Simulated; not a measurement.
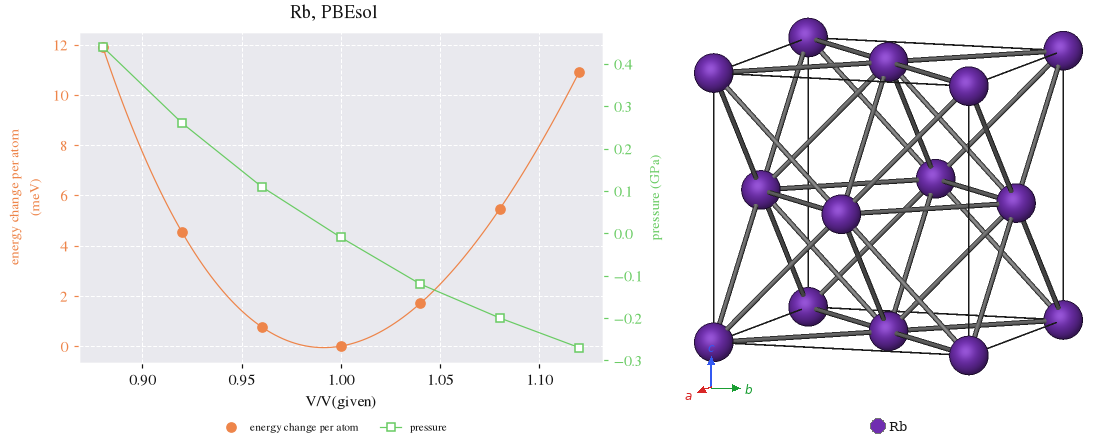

Plotted: energy change per atom and pressure against V/V(given) for Rb, space group Fm-3m (No. 225). The conventional cell is drawn beside the plot.

Cell as given: a = 4.976 Å, b = 4.976 Å, c = 4.976 Å, α = 60.00°, β = 60.00°, γ = 60.00°; 1 atom.

Computed with an electronic-structure code: plane-wave DFT, scalar-relativistic PAW made under PBE with cores redone for the functional, no dispersion; the given relaxed cell is scaled uniformly, energy at zero smearing counts from the unscaled cell, pressure at the given Fermi-Dirac smearing is positive in compression. Level: PBEsol, no spin polarisation.

wave cutoff 420 eV; smearing width 0.1 eV; k mesh 9×9×9.

V(given) is 87.10 Å³/atom; the printed pressures vanish at a volume slightly off the minimum of the energy fit, as a finite basis (Pulay stress) and smearing make them.

### Give the fitted equation-of-state parameters.

A third-order Birch–Murnaghan fit gives V0 = 86.35 Å³/atom, B0 = 2.93 GPa and B′ = 3.7.

### How does the pressure vary with V/V(given)?

It falls from 0.44 GPa at V/V(given) 0.88 to −0.27 GPa at 1.12, and changes sign near 1.00.

The computed values:

| V/V(given) | energy change per atom (meV) | pressure (GPa) |
| --- | --- | --- |
| 0.88 | 11.91 | 0.44 |
| 0.92 | 4.53 | 0.26 |
| 0.96 | 0.77 | 0.11 |
| 1.00 | 0.00 | −0.01 |
| 1.04 | 1.71 | −0.12 |
| 1.08 | 5.46 | −0.20 |
| 1.12 | 10.91 | −0.27 |

Time and hardware: 7 timed runs behind this (PBEsol equation of state) took 0.59 to 0.91 s of wall time each (median 0.64 s), on 2 threads of Intel Xeon Platinum 8559C (Emerald Rapids). The hosts were shared, so the times are rough. The program was a development build.
